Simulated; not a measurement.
Density-of-states calculation, with input and output: EuI$_{2}$ (part 2 of 2)

Continued. System: EuI$_{2}$ (disordered cell, 18 atoms in the cell). Method: DFT PBE, scalar-relativistic, plane waves, PAW, spin-polarised; cutoff 420 eV, 2×2×2 k-mesh, Gaussian smearing of 0.05 eV, collinear spins. It belongs to a series of runs on one base structure; here: the glass on a finer mesh.

## Output, continued
```
  k-point 2 ↑: bands = ["-39.1700", "-39.1665", "-39.1641", "-39.1586", "-39.1362", "-39.1354", "-39.1295", "-39.1270", "-39.1237", "-39.1206", ... 69 levels left out ..., "-13.7935", "-13.7683", "-13.7635", "-13.7311", "-13.7225", "-6.9481", "-6.8461", "-6.7240", "-6.6481", "-6.5906", "-6.5608", "-6.4706", "-6.4075", "-6.3338", "-6.3014", "-6.2709", "-6.2441", "1.6631", "1.8408", "1.9763", "2.1085", "2.2836", "2.3585", "2.4230", "2.5444", "2.5671", "2.6246", "2.6720", "2.7005",
      "2.8509", "2.9057", "2.9645", "3.0009", "3.1478", "3.2428", "3.3035", "3.3317", "3.3689", "3.4507", "3.4939", "3.5190", "3.5860", "3.7040", "3.8400", "3.9490", "3.9578", "3.9940", "4.0385", "4.1769", "4.2589", "4.3709", "4.4285", "4.4870", "6.4224", "6.4291", "6.4361", "6.4462", "6.4502", "6.4532", "6.4584", "6.4633", "6.4649", "6.4719", "6.4729", "6.4798", "6.4868", "6.4909", "6.4941", "6.4969",
      "6.5058", "6.5155", "6.5227", "6.5254", "6.5279", "6.5335", "6.5402", "6.5442", "6.5473", "6.5508", "6.5590", "6.5645", "6.5747", "6.5819", "6.5849", "6.5897", "6.5951", "6.5959", "6.6045", "6.6063", "6.6083", "6.6156", "6.6282", "6.6397", "6.6441", "6.6473", "7.6794", "7.9303", "8.1045", "8.2184", "8.3677", "8.5218", "8.5815", "8.6427", "8.6864", "8.7408", "8.8310", "8.9042", "8.9568", "9.0203",
      "9.1246", "9.1647", "9.2247", "9.3033", "9.3940", "9.4563", "9.4980", "9.5584", "9.6365", "9.6860", "9.7372", "9.8370", "9.9749", "10.0725", "10.1207", "10.2245", "10.3431", "10.3986", "10.5623", "10.6740", "10.7561", "11.0029", "11.0302", "11.1491", "11.2072", "11.5064", "11.6016", "11.7619", "11.7714", "11.9222", "12.1014", "12.2968", "12.3264", "12.4184", "12.5076", "12.5768", "12.6519", "12.7890", "12.8976", "12.9428",
      "12.9903", "13.0827", "13.2344", "13.3450", "13.3775", "13.4079", "13.5895", "13.6607", "13.7236", "13.8177", "13.9006", "14.1226", "14.2339", "14.2718", "14.4456", "14.5902", "14.6735", "14.6932", "14.7503", "14.8599", "14.8995", "14.9930", "15.0634", "15.1823", "15.2906", "15.3363", "15.4460", "15.5373", "15.7060", "15.7520", "15.8639", "15.9235", "16.0232", "16.1053", "16.2277", "16.2818", "16.4705", "16.5438", "16.7037", "16.8441",
      "16.8735", "16.9678", "17.0693", "17.1210", "17.2441", "17.4940", "17.5286", "17.5943", "17.6885", "17.7376", "17.8639"]
  k-point 7 ↓: bands = ["-39.1755", "-39.1722", "-39.1697", "-39.1645", "-39.1421", "-39.1403", "-39.1342", "-39.1328", "-39.1281", "-39.1252", ... 69 levels left out ..., "-11.4552", "-11.4413", "-11.4313", "-11.3963", "-11.3891", "-6.8312", "-6.8154", "-6.7246", "-6.6761", "-6.6132", "-6.5445", "-6.4847", "-6.4312", "-6.3440", "-6.3147", "-6.2793", "-6.2179", "2.0228", "2.1216", "2.2004", "2.2296", "2.2608", "2.3996", "2.4643", "2.4925", "2.5637", "2.6386", "2.6701", "2.7787",
      "2.8282", "2.8803", "2.9708", "3.0536", "3.1388", "3.2958", "3.3799", "3.3956", "3.4372", "3.4792", "3.5262", "3.6035", "3.6839", "3.7046", "3.7657", "3.8777", "3.9917", "4.1099", "4.1414", "4.2425", "4.2763", "4.4145", "4.4988", "4.6758", "8.2449", "8.4678", "8.6763", "8.8299", "8.9369", "8.9699", "9.1314", "9.2243", "9.2675", "9.3079", "9.3934", "9.4451", "9.5813", "9.6517", "9.7025", "9.7726",
      "9.8361", "9.9089", "9.9739", "10.0237", "10.1400", "10.1986", "10.2409", "10.2963", "10.3409", "10.3953", "10.5099", "10.5430", "10.5951", "10.6960", "10.7668", "10.8080", "10.8415", "10.8560", "10.9008", "10.9749", "10.9819", "11.0121", "11.0218", "11.0473", "11.0612", "11.0703", "11.0942", "11.1107", "11.1166", "11.1416", "11.1518", "11.1574", "11.1612", "11.1712", "11.1823", "11.1954", "11.2029", "11.2109", "11.2183", "11.2231",
      "11.2301", "11.2336", "11.2461", "11.2535", "11.2623", "11.2784", "11.2933", "11.3007", "11.3020", "11.3121", "11.3223", "11.3270", "11.3307", "11.3457", "11.3499", "11.3726", "11.3805", "11.4218", "11.4884", "11.5501", "11.5582", "11.6127", "11.6884", "11.8045", "11.8868", "11.9652", "11.9902", "12.1742", "12.2246", "12.3083", "12.5083", "12.5996", "12.7256", "12.8945", "13.0384", "13.0711", "13.2284", "13.2891", "13.3490", "13.3671",
      "13.4197", "13.5297", "13.6160", "13.6385", "13.7546", "13.9010", "13.9945", "14.1455", "14.1798", "14.2487", "14.4155", "14.4644", "14.4996", "14.6096", "14.6362", "14.7579", "14.9217", "14.9642", "15.1585", "15.2319", "15.2805", "15.4019", "15.4414", "15.5764", "15.7022", "15.7694", "15.7981", "15.9451", "16.0210", "16.1064", "16.1237", "16.2518", "16.3488", "16.4043", "16.5174", "16.5980", "16.6301", "16.7591", "16.7709", "16.9019",
      "16.9975", "17.1021", "17.2334", "17.3919", "17.4504", "17.5621", "17.6484", "17.7470", "17.8742", "17.9427", "18.0038"]
--- Löwdin populations: 18 sites ---
  site symbol       q [e]    m [muB]
     0     Eu     16.6534     7.0635
     1     Eu     16.6759     7.0695
     2     Eu     16.6115     7.0620
     3     Eu     16.6191     7.0658
     4     Eu     16.5973     7.0616
     5     Eu     16.5984     7.0608
     6      I     17.1415    -0.0375
     7      I     17.1337    -0.0386
     8      I     17.1510    -0.0389
     9      I     17.1448    -0.0344
    10      I     17.1307    -0.0370
    11      I     17.1866    -0.0350
    12      I     17.2165    -0.0381
    13      I     17.1562    -0.0402
    14      I     17.1206    -0.0402
    15      I     17.1590    -0.0352
    16      I     17.1678    -0.0369
    17      I     17.1231    -0.0403
  spilling = 0.001349 (of n_electrons = 306.000000)
--- Bader charges: 18 sites ---
  site symbol  charge [e]  shift [e]    m [muB]
     0     Eu      1.4448     0.0000     6.9827
     1     Eu      1.4369     0.0000     6.9869
     2     Eu      1.4420     0.0000     6.9851
     3     Eu      1.4451     0.0000     6.9901
     4     Eu      1.4556     0.0000     6.9876
     5     Eu      1.4451     0.0000     6.9864
     6      I     -0.7118     0.0000     0.0075
     7      I     -0.7336     0.0000     0.0104
     8      I     -0.7334     0.0000     0.0093
     9      I     -0.7181     0.0000     0.0084
    10      I     -0.7318     0.0000     0.0092
    11      I     -0.7340     0.0000     0.0076
    12      I     -0.7300     0.0000     0.0021
    13      I     -0.7057     0.0000     0.0017
    14      I     -0.7078     0.0000     0.0051
    15      I     -0.7369     0.0000     0.0114
    16      I     -0.7151     0.0000     0.0039
    17      I     -0.7113     0.0000     0.0047
  estimated error of the sums over rays = 4.4e-4 e
```

## File bader_charges.tsv
```
# site	symbol	x_ang	y_ang	z_ang	partial_charge_e	electrons	volume_ang3	relative_density_drop	shared_charge_e	partial_wave_shift_e	spin_moment_mub
# quadrature_error_electrons = 4.4e-4
0	Eu	7.9408	8.6352	8.2852	1.44477	61.55523	23.69	-	1.44477	0.00000	6.98268
1	Eu	4.2323	7.1618	5.6942	1.43687	61.56313	23.44	-	1.43687	0.00000	6.98691
2	Eu	-0.1975	3.9578	8.3544	1.44202	61.55798	24.81	-	1.44202	0.00000	6.98508
3	Eu	3.0106	1.9919	5.9486	1.44512	61.55488	24.46	-	1.44512	0.00000	6.99006
4	Eu	8.7098	0.1428	3.5783	1.45563	61.54437	24.53	-	1.45563	0.00000	6.98756
5	Eu	3.5410	6.5086	1.4690	1.44510	61.55490	24.73	-	1.44510	0.00000	6.98635
6	I	3.8800	4.3997	3.8987	-0.71175	53.71175	54.66	-	-0.71175	0.00000	0.00748
7	I	6.2190	10.1123	5.7303	-0.73364	53.73364	51.56	-	-0.73364	0.00000	0.01038
8	I	2.7694	0.0066	3.2195	-0.73335	53.73335	51.39	-	-0.73335	0.00000	0.00927
9	I	6.8046	5.6772	7.1668	-0.71809	53.71809	52.15	-	-0.71809	0.00000	0.00839
10	I	3.0102	4.7306	7.9842	-0.73181	53.73181	50.09	-	-0.73181	0.00000	0.00924
11	I	0.7514	7.6584	5.9792	-0.73403	53.73403	51.83	-	-0.73403	0.00000	0.00762
12	I	7.4093	1.9070	1.0625	-0.72996	53.72996	57.56	-	-0.72996	0.00000	0.00212
13	I	9.4515	3.0219	5.0653	-0.70575	53.70575	52.88	-	-0.70575	0.00000	0.00174
14	I	4.5941	8.5860	-0.6690	-0.70783	53.70783	48.09	-	-0.70783	0.00000	0.00510
15	I	0.2719	6.6332	1.0121	-0.73692	53.73692	53.73	-	-0.73692	0.00000	0.01136
16	I	6.3218	7.2834	3.0462	-0.71510	53.71510	50.64	-	-0.71510	0.00000	0.00392
17	I	1.3258	1.1918	8.6087	-0.71126	53.71126	47.80	-	-0.71126	0.00000	0.00475
```

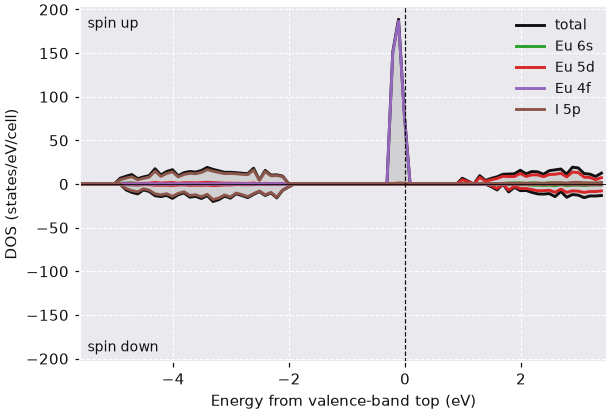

**Figure 1.** Density of states (projected on Löwdin-orthogonalised atomic shells), with energies from the valence-band top. There is a gap of 0.97 eV on the k-point mesh.

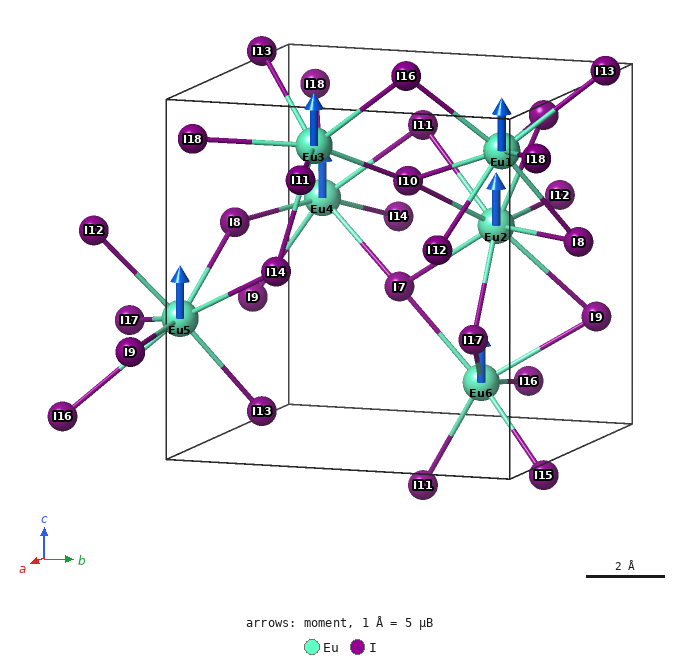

**Figure 2.** Magnetic moments of the sites as blue arrows (ball-and-stick view of the cell of the calculation, seen slightly off an axis; bonded neighbours outside the cell are drawn too; atoms are numbered from 1 in the order of the input); small moments hardly show. The run is collinear, so the axis drawn is arbitrary. Site moments: Eu5 (6.93 μB); Eu1, Eu2, Eu4 (6.92 μB); Eu6 (6.91 μB); Eu3 (6.90 μB). They are counted near the atoms and needn't add up to the moment of the cell.

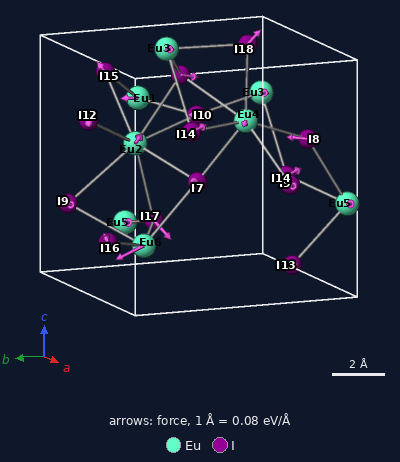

**Figure 3.** Forces on the atoms as pink arrows (ball-and-stick view of the cell of the calculation, seen at an oblique angle; atoms are numbered from 1 in the order of the input). The largest act on Eu6 (0.10 eV/Å); I17 (0.09 eV/Å); I7, I8, I11 (0.07 eV/Å); I14 (0.07 eV/Å), among others. The geometry is not a stationary point of this energy.

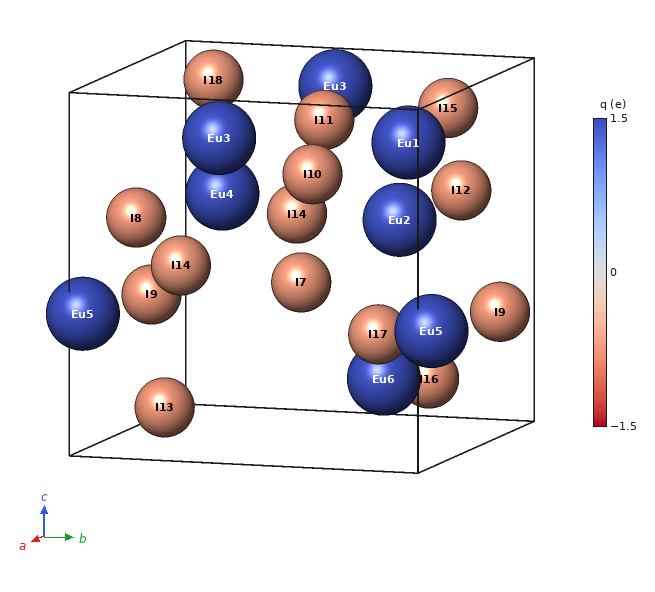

**Figure 4.** Bader charges, as the colour of each atom (spheres-only view of the cell of the calculation, seen slightly off an axis; atoms are numbered from 1 in the order of the input). By element: Eu +1.44 to +1.46 and I −0.74 to −0.71 e.

The run was set up as follows.

## The input
```yaml
crystal:
  lattice:
    - [9.3654914664, 0.0, 0.0]
    - [0.0, 9.3654914664, 0.0]
    - [0.0, 0.0, 9.3654914664]
  atoms:
    - { symbol: Eu, position: [0.8478747373, 0.9220196922, 0.8846487794], spin: 7.62 }
    - { symbol: Eu, position: [0.4519075617, 0.764702207, 0.6079968527], spin: 7.62 }
    - { symbol: Eu, position: [-0.0210872536, 0.4225913547, 0.8920426839], spin: 7.59 }
    - { symbol: Eu, position: [0.3214585014, 0.2126831383, 0.6351644751], spin: 7.61 }
    - { symbol: Eu, position: [0.9299880207, 0.0152493152, 0.3820732246], spin: 7.62 }
    - { symbol: Eu, position: [0.3780877425, 0.6949566792, 0.1568478347], spin: 7.6 }
    - { symbol: I, position: [0.4142869024, 0.4697763694, 0.4162846083] }
    - { symbol: I, position: [0.6640316504, 1.0797389326, 0.6118491684] }
    - { symbol: I, position: [0.295698599, 0.0007097583, 0.3437580092] }
    - { symbol: I, position: [0.7265598014, 0.6061829153, 0.7652319806] }
    - { symbol: I, position: [0.3214126149, 0.505112066, 0.8525096491] }
    - { symbol: I, position: [0.0802332673, 0.8177223242, 0.63842781] }
    - { symbol: I, position: [0.7911236784, 0.2036153413, 0.1134533585] }
    - { symbol: I, position: [1.0091886904, 0.3226594554, 0.5408438807] }
    - { symbol: I, position: [0.4905397587, 0.9167670346, -0.0714275148] }
    - { symbol: I, position: [0.02902876, 0.7082630983, 0.108071075] }
    - { symbol: I, position: [0.675006011, 0.7776829326, 0.3252571122] }
    - { symbol: I, position: [0.1415618392, 0.1272575484, 0.9191937908] }
basis:
  ecutwfc: 420
kpoints:
  mp_grid: { grid: [2, 2, 2] }
hamiltonian:
  xc: pbe
scf:
  occupations: { method: gaussian, width: 0.05 }
  lower_state_search: "off"
  n_extra_bands: 126
output:
  forces: true
  stress: true
  eigenvalues: true
  populations: true
  dos: { projected: true, de: 0.05 }
  bader: true
magnetization:
  spin_polarized: true
checkpoint:
  read: start.run
  write: ck
  compress: false
  write_wavefunctions: false
  write_every: 100000
```

Launch command:
```bash
dft run input.yaml --threads 8 --pin off --max-ram 14336MiB --backend cpu --events-out ev --progress --plain --runs-dir out
```

## Summary

```csv
quantity,value
outcome,converged
electrons treated,306
free energy,−142781.3982 eV
Fermi energy,7.152 eV
gap on the k-point mesh,0.97 eV
net moment of the cell,42.00 μB
integrated absolute moment,42.79 μB
pressure,−0.02 GPa
largest force (length of the vector),0.100 eV/Å
hardware,"8 threads of Intel Xeon (Granite Rapids), 192 GiB of memory available, shared host"
wall time,45 s (CPU time 5.2 min)
peak memory,7.1 GiB
```

## Notes

The electronic state found may not be the lowest one. Spin-orbit coupling is left out, which matters for I.
